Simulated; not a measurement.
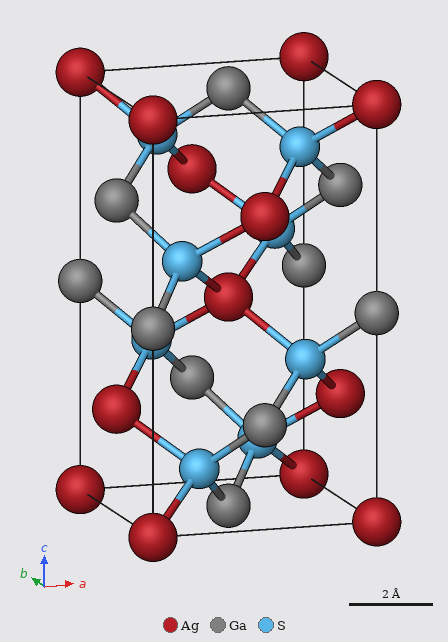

A ball-and-stick rendering, viewed slightly off an axis. The conventional unit cell is outlined; an atom on or near a face, edge or corner is repeated at each equivalent position. Cell: a = 5.71 Å, b = 5.71 Å, c = 10.37 Å, α = 90.00°, β = 90.00°, γ = 90.00°.

Where the cell comes from: a generated cell, made by putting these elements into a known structure type (the compound may or may not exist in this form). No relaxation was applied. A calculation with the program used it as input.

State composition, symmetry and coordination.

Answer. The compound is GaAgS2. The symmetry is that of I-42d (No. 122), on a body-centred tetragonal lattice. In terms of structure types, this is chalcopyrite. It has 16 atoms to the cell (4 Ga, 4 Ag, 8 S). Each Ag atom is coordinated by four S in a distorted tetrahedral arrangement at about 2.5 Å. Ga is linked to four S in a tetrahedral arrangement at about 2.3 Å. S is linked to two Ag and two Ga in a distorted tetrahedral arrangement (about 2.5 Å to Ag, 2.3 Å to Ga). The bonds build a three-dimensional framework.

Results below were computed with DFT, PAW plane waves, HSE06; the settings were wavefunction cutoff 420 eV, k-points about 0.63 Å⁻¹ apart, Gaussian smearing of 0.12 eV, no spin polarisation.

What is the band gap, if any?

Answer. A semiconductor at this level, with a gap of 2.33 eV on the k-mesh.

What charge does Bader's analysis assign to each element?

Answer. Ga +1.37 e; Ag +0.43 e; S -0.90 e.

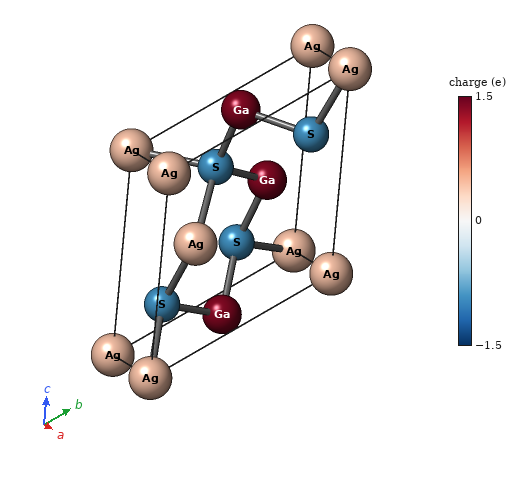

The atoms coloured by those charges. The run's cell of 8 atoms is drawn, so axes and origin can differ from the first picture.

Do the forces and the stress vanish for this geometry?

Answer. No. The largest force is 0.04 eV/Å, on S. The pressure is 2.2 GPa, so the cell would expand.

The run behind this (8 atoms in its input) took 39 s on 2 threads of Intel Xeon 6975P-C (Granite Rapids). Command: `dft run input.yaml --threads 2 --pin off --max-ram 5120MiB --backend cpu --events-out ev --progress --plain --runs-dir out`. The host was shared with other jobs. The program was a development build.
